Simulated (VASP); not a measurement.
System: rocksalt SrTe, space group Fm-3m (No. 225), 2 atoms in the primitive cell.

```xyz
2
Lattice="0.0000 3.3076 3.3076 3.3076 0.0000 3.3076 3.3076 3.3076 0.0000" Properties=species:S:1:pos:R:3 pbc="T T T"
Te    3.3076    3.3076    3.3076
Sr    0.0000    0.0000    0.0000
```

VASP 6.6.1; PBEsol, VASP PAW PBE potentials, release 64 (Te, Sr_sv), no spin polarisation, no spin-orbit coupling, 8×8×8 k mesh, 520 eV cutoff, Gaussian smearing of 0.03 eV.

What will the density of states look like?

There is a gap; over the k points computed it is 1.55 eV (indirect; the smallest direct gap on the k mesh is 2.32 eV). Within the window shown, the tallest peak of the filled states lies 1.1 eV under the valence-band top, at about 4.3 states per eV and cell.

The PAW data sets were made with another functional. Spin-orbit coupling is left out, which matters for Te. LDA, GGA and most meta-GGA functionals understate gaps.

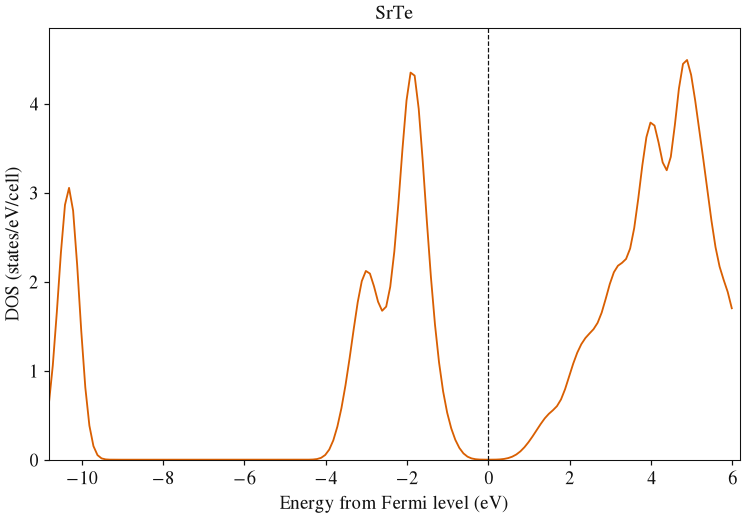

Density of states. Energies are counted from the Fermi level, put mid-gap where there is a gap. The DOS curve is built from the levels of the k mesh with Gaussians 0.55 eV wide, which also blur the band edges; ripples of that width can come from the mesh.

Timing: the PBEsol band structure behind this (2 atoms in its input) took 98 s of wall time on one MPI rank of Intel Xeon Platinum 8259CL (Skylake/Cascade Lake). Launch command: `mpirun -np 1 vasp_std > vasp.out`. The host was shared, so the time is rough.
